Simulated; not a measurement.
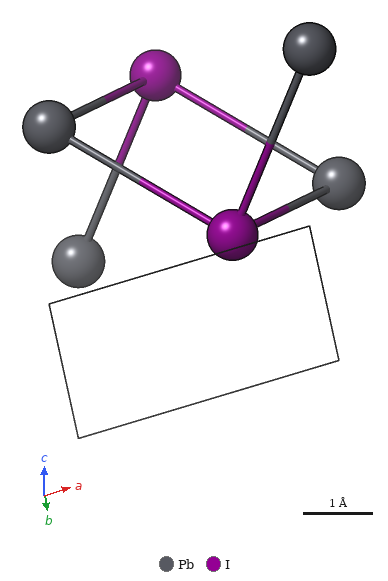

Phonons of a free-standing layer of PbI₂ (a generated structure), space group P-3m1 (No. 164), at the zone centre. Style: ball-and-stick. Shown: the cell of the calculation, outlined in the plane, without the vacuum, from a free direction.

The calculation used DFT PBE, scalar-relativistic, plane waves, PAW. Set-up: plane-wave cutoff 420 eV; k-point mesh 6 × 6 × 1; occupations fixed; no spin polarisation.

Frequencies are those without the non-analytic (LO–TO) term.

Question: List the optical modes.

Answer: The calculation's cell holds 3 atoms, so there are 6 optical modes, in 4 levels. The optical modes span E_u + E_g + A₁g + A₂u. No level is unstable.

```
level  symmetry  frequency (cm⁻¹)         activity
    1       E_u                53  infrared-active
    2       E_g                70     Raman-active
    3       A₁g                83     Raman-active
    4       A₂u               115  infrared-active
```

The modes drawn as arrows (one member of each degenerate set):

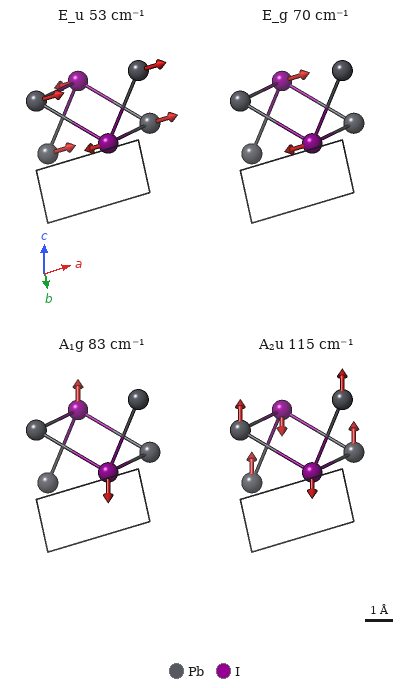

Run time: the PBE phonon run behind this took 15 min on one thread of Arm Neoverse V1, with a peak memory of 1.5 GiB. The command was `dft run input.yaml --threads 1 --pin off --max-ram 2048MiB --backend cpu --events-out ev --progress --plain --runs-dir out`. The host was shared, and the program was a development build.
